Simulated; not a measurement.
# LiBr3: geometry relaxation

- system: LiBr3 (Pm-3m, 4 atoms in the cell)
- method: DFT PBE, scalar-relativistic, plane waves, PAW, no spin polarisation

The structure was made by a generator, so it may or may not be a known phase. Figures and captions count atoms from 1; the log counts them from 0 in places.

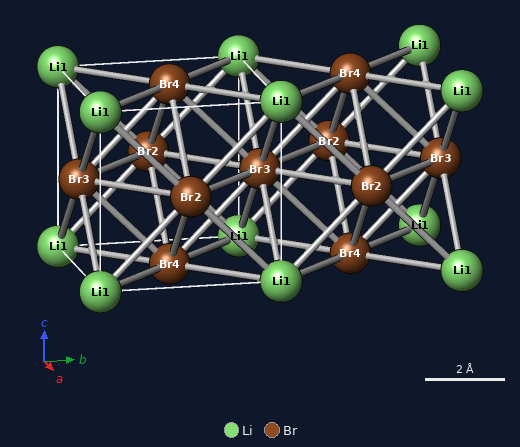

**Figure 1.** The structure as given in the input (ball-and-stick view of the cell of the calculation, repeated 1 × 2 × 1, seen slightly off an axis; atoms are numbered from 1 in the order of the input). Near neighbours in the crystal (not all of them lie inside the picture): Li has 12 Br at 3.36 Å; Br has 8 Br at 3.36 Å and 4 Li at 3.36 Å.

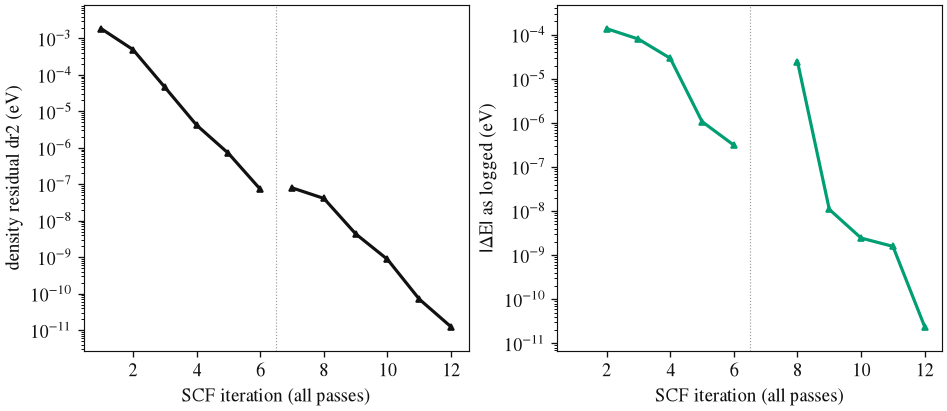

**Figure 2.** Convergence of the self-consistent field: density residual dr2 and size of the energy change against the SCF iteration. The dotted lines part the SCF passes of the relaxation: geometry steps, rejected trials and re-solves on a re-selected basis. The passes take 6 and 6 iterations.

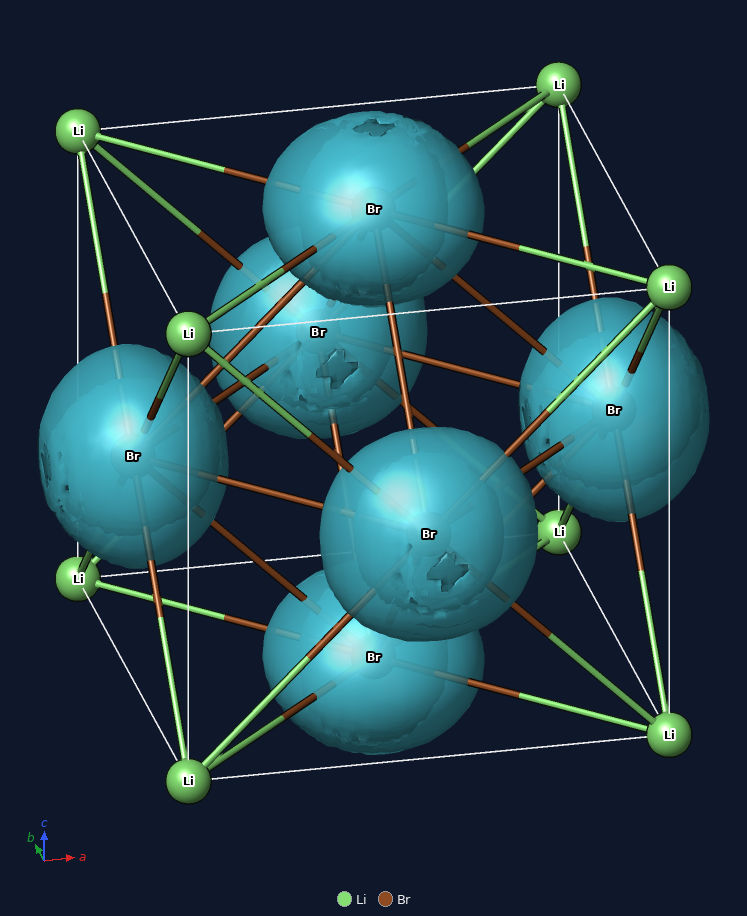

**Figure 3.** Isosurface of the electron localisation function at 0.85 (cyan), seen at an oblique angle. Core shells and regions of very low density are left out. Sticks mark near contacts. The outline is the cell set on symmetry axes. Values along some short contacts: The plotted fields are those of the smooth pseudo-waves, so they aren't physical inside the PAW spheres.

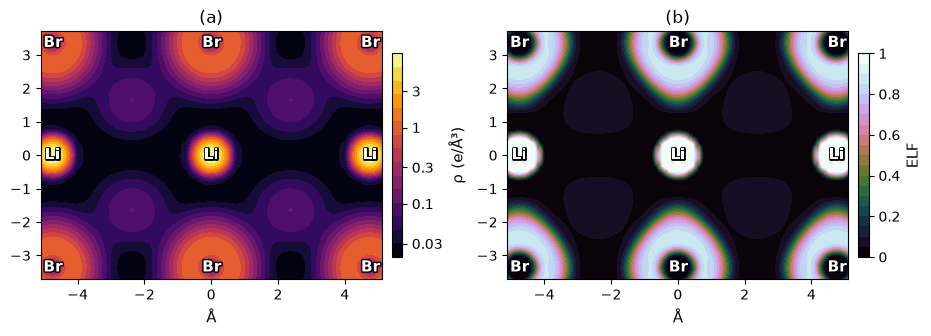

**Figure 4.** (a) valence electron density; (b) electron localisation function on the (110) plane of the conventional cell. The plane passes through Li and Br nuclei. Away from the nuclei the density in this plane falls to 0.01 e/Å³ at its lowest. The strong features right at Li lie inside the PAW spheres (semicore, d or f shells) and say nothing about bonding.

The input that produced these results follows, with the program's output.

Input:
```yaml
crystal:
  lattice:
    - [4.7523105535, 0.0, 0.0]
    - [0.0, 4.7523105535, 0.0]
    - [0.0, 0.0, 4.7523105535]
  atoms:
    - { symbol: Li, position: [0.0, 0.0, 0.0] }
    - { symbol: Br, position: [0.0, 0.5, 0.5] }
    - { symbol: Br, position: [0.5, 0.0, 0.5] }
    - { symbol: Br, position: [0.5, 0.5, 0.0] }
basis:
  ecutwfc: 420
kpoints:
  mp_grid: { grid: [10, 10, 10] }
hamiltonian:
  xc: pbe
scf:
  occupations: { method: gaussian, width: 0.1 }
output:
  forces: true
  stress: true
  eigenvalues: true
  write_density: true
  write_potential: true
  elf: true
  volumetric_format: npy
relax:
  adjacent_minimum: "off"
  f_tol: 0.01
  max_steps: 80
  cell: { stress_tol: 0.05 }
```

Command:
```bash
dft run input.yaml --threads 1 --pin off --max-ram 2048MiB --backend cpu --events-out ev --progress --plain --runs-dir out
```

The program's output:
```
Engine: dft, aarch64-unknown-linux-gnu
Pseudopotentials: kind: paw
Pseudopotential: Li, paw, valence charge 3, recommended cutoff 420 eV (normal), Li.paw
Pseudopotential: Br, paw, valence charge 7, recommended cutoff 420 eV (normal), Br.paw
Functional definition: PBE
  parameter kappa = 0.804
  parameter beta = 0.06672455060314922
  exchange = pbe_x(kappa = kappa, mu = beta*pi^2/3)
  correlation = pbe_c(beta = beta)
Crystal: 4 atoms, lattice volume = 107.328 Å³
Basis set: ecut = 420 eV, 2103 PW (Γ), exchange–correlation on 64×64×64 points (8 copies of the dense FFT grid, shifted against one another)
Bands: 16, of which v1, the nominal top of the filled ones, is band 12 counted from 1 (11 counted from 0)
Symmetry: 48 space group operations
Space group: Pm-3m (ITA 221), of the structure as read, at distance tolerance 4.8e-5 Å
k-points: 56 of 1000
Non-local potential: Li, projectors of the file, l = 0: 3, l = 1: 2, l = 2: 1
Non-local potential: Br, projectors of the file, l = 0: 2, l = 1: 2, l = 2: 2
PAW form: soft (Blöchl's): semilocal exchange-correlation on the pseudo side does not see the compensation charge
PAW one-centre angular grid: Li, 110 points (default); XC on 64 Gauss nodes
PAW one-centre angular grid: Br, 110 points (default); XC on 64 Gauss nodes
Initial density: superposition of atomic densities (neutral atoms: chi_scale 0, normalization atom), corrected by the library's trained network
Initial wavefunctions: pseudopotential atomic-orbital guess
Functional: x = pbe(κ = 0.804, μ = 0.2195149727645171), c = pbe(β = 0.06672455060314922)
SCF iter   1: F=—  HF=-8555.101934 eV  |F-HF|=—  |Δ(HF+E_count)|=         —  Δρ=1.25e-3  dr2=1.86e-3  ethr=1.77e-3  ⟨swp⟩=7.6  Hψ=5068  notcnv=0
preconditioner: auto → Kerker (q_TF=auto, 2.126 Å⁻¹)  [metal: Δε(μ)=0.015 eV  Ē_g=9.672 eV  σ=0.100 eV  W_gap=0.08  n_scr=18 (ndim 8)  ℏωp=16.8 eV  f_vac=0.000  D(μ)=8.05/eV (n_scr^D=80)]
SCF iter   2: F=—  HF=-8555.102071 eV  |F-HF|=—  |Δ(HF+E_count)|=   1.37e-4  Δρ=5.25e-4  dr2=4.96e-4  ethr=7.76e-6  ⟨swp⟩=3.2  Hψ=2289  notcnv=0
SCF iter   3: F=—  HF=-8555.101992 eV  |F-HF|=—  |Δ(HF+E_count)|=   7.95e-5  Δρ=1.48e-4  dr2=4.62e-5  ethr=2.07e-6  ⟨swp⟩=2.2  Hψ=1514  notcnv=0
SCF iter   4: F=—  HF=-8555.102021 eV  |F-HF|=—  |Δ(HF+E_count)|=   2.92e-5  Δρ=4.07e-5  dr2=4.20e-6  ethr=1.92e-7  ⟨swp⟩=2.2  Hψ=1342  notcnv=0
SCF iter   5: F=—  HF=-8555.102022 eV  |F-HF|=—  |Δ(HF+E_count)|=   1.07e-6  Δρ=1.67e-5  dr2=7.08e-7  ethr=1.75e-8  ⟨swp⟩=2.3  Hψ=1502  notcnv=0
SCF iter   6: F=-8555.102022 eV  HF=-8555.102022 eV  |F-HF|=1.36e-8  |Δ(HF+E_count)|=   3.12e-7  Δρ=5.77e-6  dr2=7.35e-8  ethr=4.17e-10  ⟨swp⟩=7.6  Hψ=6733  notcnv=0
the search or the solves at the SCF's close seem to have found levels that the self-consistency loop had missed (the run counts 1). By its estimate they hold under 1e-12 electrons; where the run keeps them, the occupations were computed again with them
SCF 1 converged in 6 iterations: F = -8555.102022 eV  dr2 = 7.35e-8
  greatest PAW one-centre occupation: 1.000 electrons in one spin orbital (limit 2), on the Li atom at site 0 (counted from 0), in its partial waves of l = 0
relax step   1: F+E_penalty+E_count = -8555.10202245 eV  Δ(F+E_penalty+E_count) = +0.000e0 eV  max|allowed force component| = 7.539e-30 eV/Å  Δτ_max = 0.0000 Å  P = -0.019 GPa  Ω = 107.328 Å³  (6 SCF iters, dr2 threshold 1.00e-7 eV, accepted)
Initial density: handed on by an earlier stage of this run
Initial wavefunctions: pseudopotential atomic-orbital guess (no wavefunctions were taken with the density)
iter 1 solved again at ethr=1.13e-6 eV; its pass at ethr=3.10e-3 eV (dr2=2.70e-4 eV) is discarded
SCF iter   1: F=—  HF=-8555.101998 eV  |F-HF|=—  |Δ(HF+E_count)|=         —  Δρ=5.96e-6  dr2=8.00e-8  ethr=1.13e-6  ⟨swp⟩=3.6  Hψ=7607  notcnv=0
eigensolver tolerance schedule: the retry pair's looser diagonalisation over-reported the residual by 3377.80 of it (diagonalisation noise at an unbounded share of the residual, at the tolerance the schedule requests for it); recorded, not acted on — ethr = c·dr2/N_el stays at c = 1.0e-1
preconditioner: auto → Kerker (q_TF=auto, 2.126 Å⁻¹)  [metal: Δε(μ)=0.010 eV  Ē_g=9.660 eV  σ=0.100 eV  W_gap=0.06  n_scr=18 (ndim 8)  ℏωp=16.8 eV  f_vac=0.000  D(μ)=8.02/eV (n_scr^D=80)]
SCF iter   2: F=—  HF=-8555.102022 eV  |F-HF|=—  |Δ(HF+E_count)|=   2.45e-5  Δρ=4.21e-6  dr2=4.11e-8  ethr=3.33e-10  ⟨swp⟩=3.0  Hψ=1971  notcnv=0
SCF iter   3: F=—  HF=-8555.102022 eV  |F-HF|=—  |Δ(HF+E_count)|=   1.09e-8  Δρ=1.80e-6  dr2=4.38e-9  ethr=1.71e-10  ⟨swp⟩=2.2  Hψ=1290  notcnv=0
SCF iter   4: F=—  HF=-8555.102022 eV  |F-HF|=—  |Δ(HF+E_count)|=   2.44e-9  Δρ=1.09e-6  dr2=8.73e-10  ethr=1.83e-11  ⟨swp⟩=2.3  Hψ=1300  notcnv=0
SCF iter   5: F=—  HF=-8555.102022 eV  |F-HF|=—  |Δ(HF+E_count)|=   1.58e-9  Δρ=1.84e-7  dr2=7.07e-11  ethr=3.64e-12  ⟨swp⟩=2.0  Hψ=1486  notcnv=0
SCF iter   6: F=-8555.102022 eV  HF=-8555.102022 eV  |F-HF|=1.82e-12  |Δ(HF+E_count)|=  2.36e-11  Δρ=6.44e-8  dr2=1.23e-11  ethr=1.00e-12  ⟨swp⟩=6.5  Hψ=4656  notcnv=0
SCF 2 converged in 6 iterations: F = -8555.102022 eV  dr2 = 1.23e-11
relax step   2: F+E_penalty+E_count = -8555.10202247 eV  Δ(F+E_penalty+E_count) = -1.227e-8 eV  max|allowed force component| = 9.532e-30 eV/Å  Δτ_max = 0.0000 Å  P = -0.018 GPa  Ω = 107.328 Å³  stress off target by 1.85e-2 GPa  SCF on the basis re-selected at this cell (its energy is not comparable with the rows above)  (6 SCF iters)
basis re-selected at this cell: Δ(F+E_penalty+E_count) = -1.227e-8 eV, ΔP = +0.000 GPa vs the last step (what re-selecting the basis moved, of the pressure what is left beyond the Pulay correction that the steps carried, after the strain that the cell walked since its last selection, with what the two solves' SCF thresholds leave and, on support functions, any second-order correction that the steps lacked; it is no measure of the basis error at this ecutwfc). This SCF's stress stands 1.85e-2 GPa from its target on what of the cell is left free (relax.cell.stress_tol is 5.00e-2 GPa) and its largest allowed force component is 9.53e-30 eV/Å (relax.f_tol is 1.00e-2 eV/Å): within both
SCF converged after 6 iterations
Free energy (F): -8555.102022 eV
Harris-Foulkes:  -8555.102022 eV  (|F-HF|=1.82e-12)
Internal energy: -8555.061911 eV  (E = F + TS)
E sigma→0 (E₀):  -8555.081967 eV
Entropy (-TS):   -0.040111 eV (-10.028 meV/atom)
Fermi energy:    2.702904 eV
--- Per-component energies (eV) ---
  E_band       = -141.842634
  E_kinetic    = 416.451781
  E_local      = -724.163124  (includes V_loc(G=0)·N_el)
  E_nonlocal   = 177.126575
  E_hartree    = 177.826580
  E_xc         = -799.485927
  E_vxc        = -318.580913  (∫ρ·V_xc dr)
  E_paw        = -6761.582024  (= ΣΔE_a)
  E_vpaw       = -48.330088  (= ΣTr[D̂ρ^β])
  E_aug_tail   = 0.000013  (compensation charges beyond the density's cutoff)
  E_ewald      = -1041.235786
  E_smearing   = -0.040111  (= −TS)
  E_closure    = -0.000000  (closes the sum)
  Σ components = -8555.102022   (vs F -8555.102022, Δ=0.00e0)
--- Forces (eV/Å), atoms counted from 1 ---
  atom   1  Li    -0.00000000    -0.00000000     0.00000000
  atom   2  Br     0.00000000    -0.00000000    -0.00000000
  atom   3  Br    -0.00000000    -0.00000000     0.00000000
  atom   4  Br     0.00000000     0.00000000     0.00000000
  max |Σ_I F_I| component: 1.18e-29 eV/Å
--- Stress (GPa, compression-positive) ---
       -0.018478       0.000000       0.000000
       -0.000000      -0.018478      -0.000000
        0.000000       0.000000      -0.018478
  P = ⅓ Tr σ = -0.0185 GPa (-0.185 kbar)
--- Band table (eV; the first three rows and the last of 56) ---
  k-point 0: bands = ["-44.0834", "-12.0422", "-10.6124", "-10.6124", "-0.7278", "-0.7278", "-0.7278", "1.6412", "1.6412", "1.6412", "2.8261", "2.8261", "2.8261", "5.8733", "9.6800", "9.7594"]
  k-point 1: bands = ["-44.0834", "-12.0154", "-10.6491", "-10.6103", "-0.6865", "-0.6865", "-0.6795", "1.5931", "1.6033", "1.6033", "2.6575", "2.7774", "2.7774", "6.0161", "9.6599", "9.8768"]
  k-point 2: bands = ["-44.0834", "-11.9376", "-10.7525", "-10.6049", "-0.5668", "-0.5668", "-0.5363", "1.4723", "1.4785", "1.4785", "2.2402", "2.6701", "2.6701", "6.3821", "9.4172", "10.3783"]
  k-point 55: bands = ["-44.0834", "-11.0708", "-11.0708", "-11.0708", "-1.7315", "-0.9007", "-0.9007", "-0.9007", "2.9389", "2.9389", "2.9389", "2.9457", "2.9457", "6.1700", "11.2201", "11.2201"]
--- Relaxed structure (1 steps of the walk, 1 accepted, 1 SCFs on fresh bases) ---
  F+E_penalty+E_count = -8555.10202247 eV   max|allowed force component| = 9.532e-30 eV/Å   (the final SCF, on the basis selected at the relaxed cell)
  cell:  # Å, volume = 107.3283 Å³
    - [4.7523105535, 0.0, 0.0]
    - [0.0, 4.7523105535, 0.0]
    - [0.0, 0.0, 4.7523105535]
  atoms:
    - { symbol: Li, position: [0.0, 0.0, 0.0] }
    - { symbol: Br, position: [0.0, 0.5, 0.5] }
    - { symbol: Br, position: [0.5, 0.0, 0.5] }
    - { symbol: Br, position: [0.5, 0.5, 0.0] }
```

Trajectory as extended XYZ (Å, eV, eV/Å), 2 frames, from step=1 to step=2:
```
4
Lattice="4.7523 0.0000 0.0000 0.0000 4.7523 0.0000 0.0000 0.0000 4.7523" Properties=species:S:1:pos:R:3:forces:R:3 step=1 energy=-8555.10202 pressure_GPa=-0.02
Li    0.0000    0.0000    0.0000    0.0000   0.0000   0.0000
Br    0.0000    2.3762    2.3762    0.0000   0.0000   0.0000
Br    2.3762    0.0000    2.3762    0.0000   0.0000   0.0000
Br    2.3762    2.3762    0.0000    0.0000   0.0000   0.0000
4
Lattice="4.7523 0.0000 0.0000 0.0000 4.7523 0.0000 0.0000 0.0000 4.7523" Properties=species:S:1:pos:R:3:forces:R:3 step=2 energy=-8555.10202 pressure_GPa=-0.02
Li    0.0000    0.0000    0.0000    0.0000   0.0000   0.0000
Br    0.0000    2.3762    2.3762    0.0000   0.0000   0.0000
Br    2.3762    0.0000    2.3762    0.0000   0.0000   0.0000
Br    2.3762    2.3762    0.0000    0.0000   0.0000   0.0000
```

Summary:

| quantity | value |
| --- | --- |
| outcome | converged |
| space group (tolerance 0.01 Å) | Pm-3m (221) |
| electrons treated | 24 |
| free energy | −8555.1020 eV |
| Fermi energy | 2.703 eV |
| gap on the k-point mesh | none (metallic) |
| pressure | −0.02 GPa |
| final volume | 107.33 Å³ |
| largest force (length of the vector) at the end | under 0.001 eV/Å |
| final cell | a = 4.752 Å, b = 4.752 Å, c = 4.752 Å, α = 90.00°, β = 90.00°, γ = 90.00° |
| hardware | 1 thread of Arm Neoverse V1, 24 GiB of memory available, shared host |
| wall time | 13 s |
| peak memory | 0.38 GiB |
